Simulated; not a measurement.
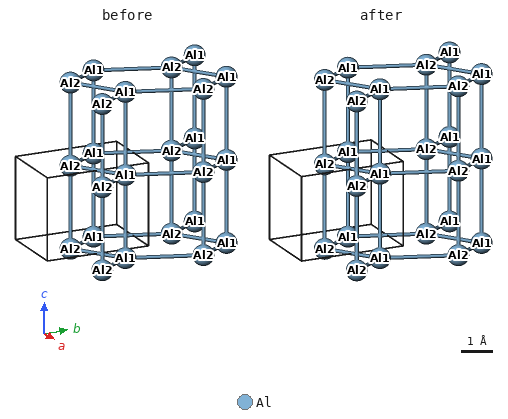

The structure of crystalline Al (a generated structure, set up in P6/mmm) before (left) and after (right) a relaxation, at one scale.

A ball-and-stick model of the cell of the calculation, repeated 2 × 2 × 2 with one cell outlined, seen slightly off an axis.

The run lets cell and atoms move.

These are results of an electronic-structure code, Kohn-Sham DFT of a periodic cell, PBEsol0, built-in PAW, not measurements.

The input:
```yaml
crystal:
  lattice:
    - [4.4916, 0.0, 0.0]
    - [-2.2458, 3.88984, 0.0]
    - [0.0, 0.0, 2.7226]
  atoms:
    - { symbol: Al, position: [0.33333, 0.66667, 0.0] }
    - { symbol: Al, position: [0.66667, 0.33333, 0.0] }
hamiltonian:
  xc: { exchange: pbesol, correlation: pbesol, exx: { coeff: 0.25 } }
  pseudopotentials: { kind: paw }
kpoints:
  mp_grid: { grid: [4, 4, 5] }
scf:
  occupations: { method: fermi_dirac, width: 0.05 }
output:
  forces: true
  stress: true
  eigenvalues: true
relax:
  f_tol: 0.01
  max_steps: 40
  cell: { stress_tol: 0.05 }
```

Describe what moved and what it gained.

Over 3 accepted moves (4 points after the start) the energy falls by 3.7 meV per atom. All forces vanish by symmetry, so only the cell relaxes. Pressure: 1.30 GPa at the start and 0.02 GPa at the end. The SCF was repeated once at an unchanged geometry on a basis and grid sized afresh for the cell, which shifted the energy by 0.1 meV per atom at most. The atoms keep their places relative to the cell (all moves are under 0.005 Å). Cell: a = b 4.492 → 4.514 Å (+0.5 %), c 2.723 → 2.767 Å (+1.6 %). Volume +2.6 %. Near-neighbour distances that change, for instance: Al1–Al1 2.723 → 2.767 Å, Al1–Al2 2.593 → 2.606 Å. The space group stays P6/mmm (No. 191). Cost: 33 s on 1 × NVIDIA H100 80GB HBM3 with 2 threads of AMD EPYC 7R13 Processor (Zen 3), on a shared host, peak memory 1.4 GiB.

Limits of the set-up: the k-point mesh may be coarse for a cell with partly filled bands.
